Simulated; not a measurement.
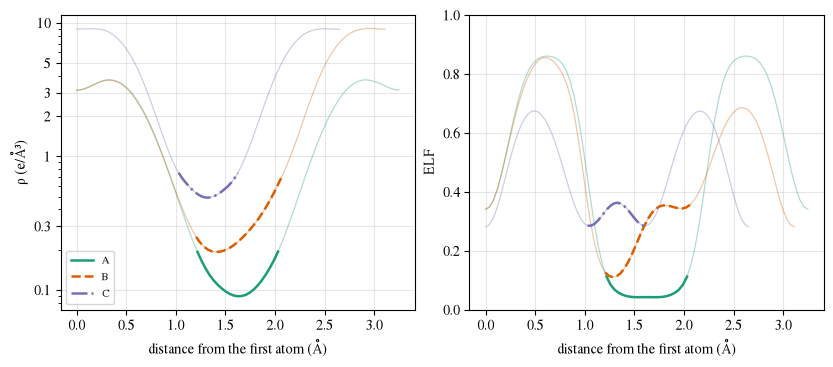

YIr2. Valence charge density (pseudo) and electron localisation function along straight lines between neighbouring atoms. Thin, pale parts lie inside the atomic spheres.

Space group Fd-3m; built by placing these elements on a known structure type; computed pressure about 6 GPa in this cell; computed without spin polarisation.

Method: DFT, PAW plane waves, PBE.

Core electrons are frozen (PAW), and the valence fields are smoothed inside the atomic spheres.

```
Y Ir
1.0
     7.50358    0.00000    0.00000
     0.00000    7.50358    0.00000
     0.00000    0.00000    7.50358
Y Ir
8 16
Direct
  0.50000 0.00000 0.00000
  0.00000 0.50000 0.00000
  0.00000 0.00000 0.50000
  0.50000 0.50000 0.50000
  0.75000 0.25000 0.25000
  0.25000 0.75000 0.25000
  0.25000 0.25000 0.75000
  0.75000 0.75000 0.75000
  0.12500 0.12500 0.12500
  0.62500 0.62500 0.12500
  0.62500 0.12500 0.62500
  0.12500 0.62500 0.62500
  0.12500 0.37500 0.37500
  0.62500 0.87500 0.37500
  0.62500 0.37500 0.87500
  0.12500 0.87500 0.87500
  0.37500 0.37500 0.12500
  0.87500 0.87500 0.12500
  0.87500 0.37500 0.62500
  0.37500 0.87500 0.62500
  0.37500 0.12500 0.37500
  0.87500 0.62500 0.37500
  0.87500 0.12500 0.87500
  0.37500 0.62500 0.87500
```

Which curve belongs to which contact (Ir–Ir, Y–Ir and Y–Y)? The first atom named is at distance zero.

Curve A: Y–Y (3.25 Å): ρ at the midpoint is about 0.09 e/Å³; the ELF is about 0.05 at the midpoint; no shared electron pair shows on this line. Curve B: Y–Ir (3.11 Å): ρ is about 0.21 e/Å³ halfway; the ELF is about 0.25 at the midpoint: no shared electron pair shows on this line. Curve C: Ir–Ir (2.65 Å): ρ at the midpoint is about 0.49 e/Å³; the ELF is about 0.35 at the midpoint.

The run behind this (6 atoms in its input) took 31 s on one thread (processor not recorded). Launch command: `dft run input.yaml --threads 1 --pin off --max-ram 2560MiB --backend cpu --events-out ev --progress --plain --runs-dir out`. The program was a development build.
